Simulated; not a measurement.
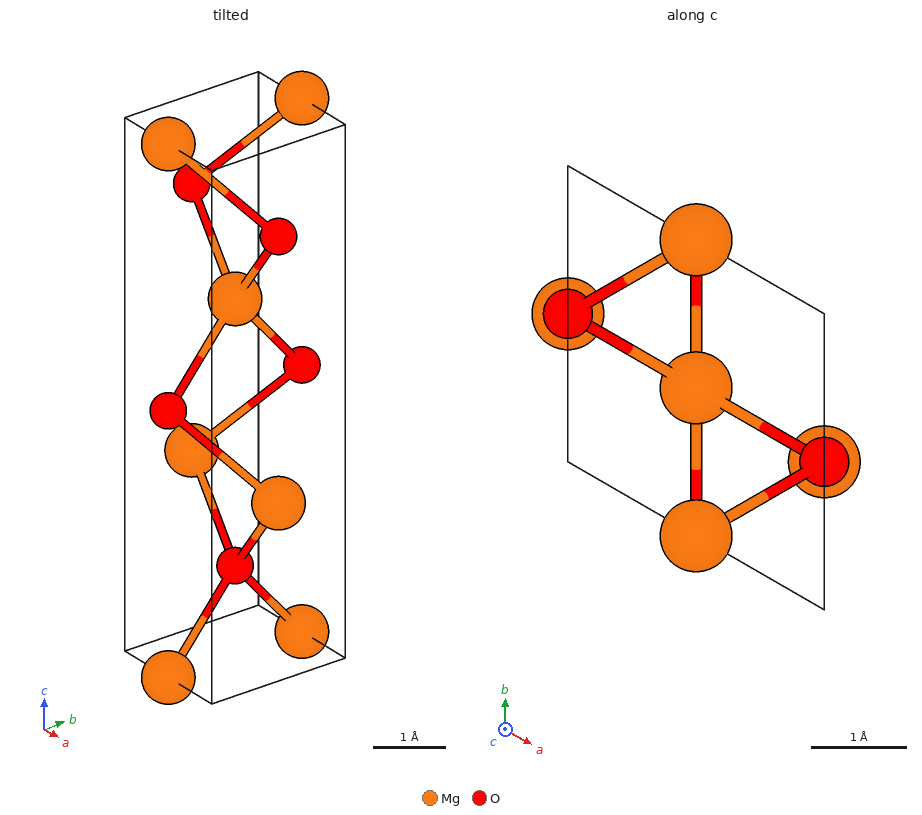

This ball-and-stick model is shown slightly off an axis and along the c axis. The conventional unit cell is drawn as a box.

MgO, space group P6_422 (No. 181), a = 3.12 Å, b = 3.12 Å, c = 7.75 Å, α = 90.00°, β = 90.00°, γ = 120.00°.

Calculation details: DFT PBE, scalar-relativistic, plane waves, PAW; wavefunction cutoff 420 eV, k-points on a 12×12×4 grid, Gaussian smearing of 0.02 eV, no spin polarisation.

Q: What is the band gap, if any?

A: An insulator at this level, with a gap of 3.02 eV on the k-mesh (the true edges may lie between mesh points, so the gap can be somewhat smaller).

The structure was taken from a structure type filled with these elements by a generator (whether the compound takes this form wasn't checked). The final geometry of a relaxation with the program, DFT PBE, scalar-relativistic, plane waves, PAW is shown.

Time and hardware: the PBE cell relaxation behind this (6 atoms in its input) took 34 s of wall time on one thread of Arm Neoverse V2, with a peak memory of 0.35 GiB. The host was shared, and the program was a development build.
